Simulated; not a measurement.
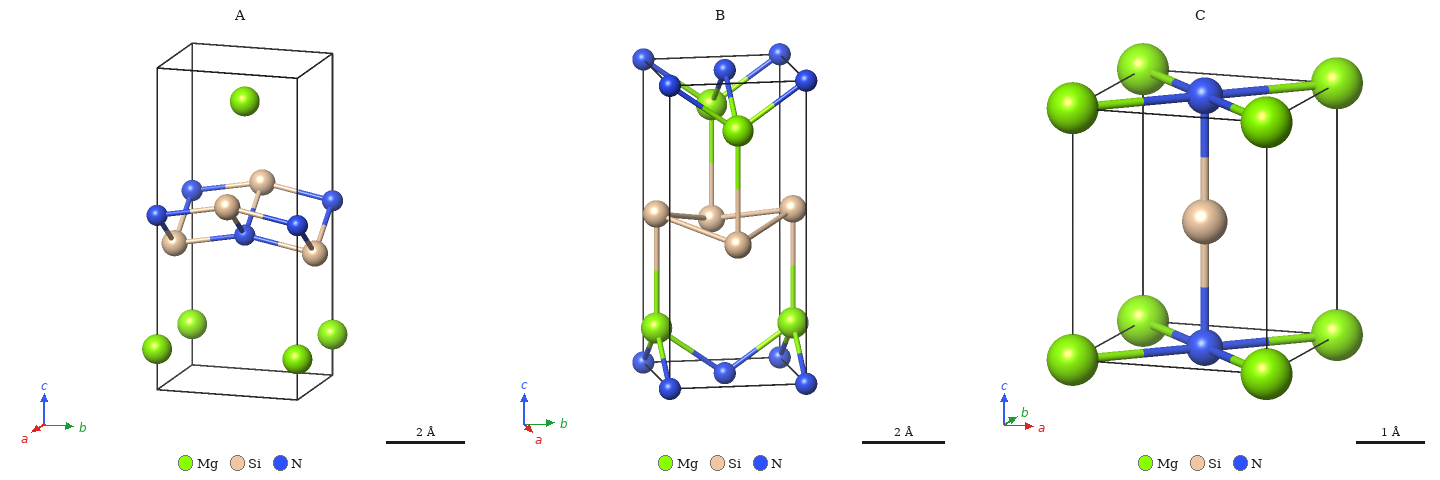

Three structures of MgSiN, each relaxed to rest (conventional cells in solid outline, small ones repeated, each panel with its own scale). Method: DFT PBE, scalar-relativistic, plane waves, PAW, without spin polarisation.

### What are the structures shown?

A: 6 atoms a cell on a primitive orthorhombic lattice, Pmmn; B: PbFCl type, P4/nmm; C: 3 atoms a cell on a primitive tetragonal lattice, P4/mmm.

### Rank them by energy, lowest first.

C, then A (+82 meV/atom) and B (+750 meV/atom), energies at zero smearing.

### Collect the results in a table.

| panel | structure | E − E(lowest) (meV/atom) | volume (Å³/atom) | gap (eV) |
| --- | --- | --- | --- | --- |
| C | P4/mmm | 0 | 12.0 | metal |
| A | Pmmn | 82 | 16.1 | metal |
| B | P4/nmm | 750 | 14.9 | metal |

Some of these may be structure types tried for this composition rather than known phases, and the most stable form need not be among them. Gaps are taken on the k-mesh, the band path or extra points of each run.

Cost: 3 timed runs behind this (PBE cell relaxation; inputs of 3 to 6 atoms) needed 39 to 48 s of wall time each, on one thread of Intel Xeon 6975P-C (Granite Rapids). The hosts were shared, so the times are rough. The program was a development build.
